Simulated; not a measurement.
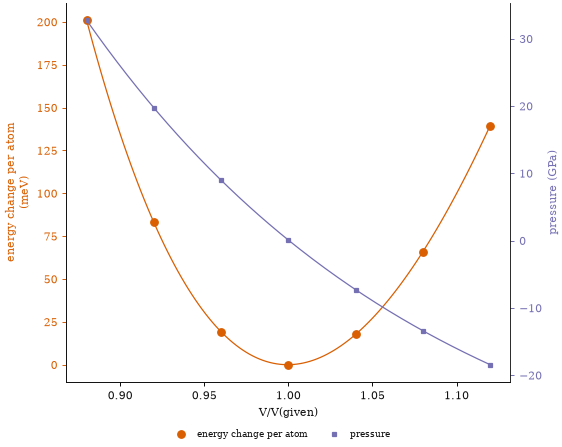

The plot gives the computed energy change per atom and pressure against V/V(given) for Ta, space group Fm-3m (No. 225).

Cell as given: a = 2.953 Å, b = 2.953 Å, c = 2.953 Å, α = 60.00°, β = 60.00°, γ = 60.00°; 1 atom.

How it was computed, with an electronic-structure code: plane-wave DFT, scalar-relativistic PAW made under PBE with cores redone for the functional, no dispersion; the given relaxed cell is scaled uniformly, energy at zero smearing counts from the unscaled cell, pressure at the given Fermi-Dirac smearing is positive in compression. Level: PBEsol, no spin polarisation.

```
       setting     value
   wave cutoff    420 eV
smearing width    0.1 eV
        k mesh  21×21×21
```

V(given) is 18.21 Å³/atom.

Question: Give the fitted equation-of-state parameters.

Answer: A third-order Birch–Murnaghan fit gives V0 = 18.20 Å³/atom, B0 = 203 GPa and B′ = 3.7.

Question: Read off the course of the pressure.

Answer: It falls from 32.76 GPa at V/V(given) 0.88 to −18.44 GPa at 1.12, and changes sign near 1.00.

Run times: 7 timed runs behind this (PBEsol equation of state) needed 2.1 to 3 s of wall time each (median 2.5 s), on 2 threads (processor not recorded). The program was a development build.
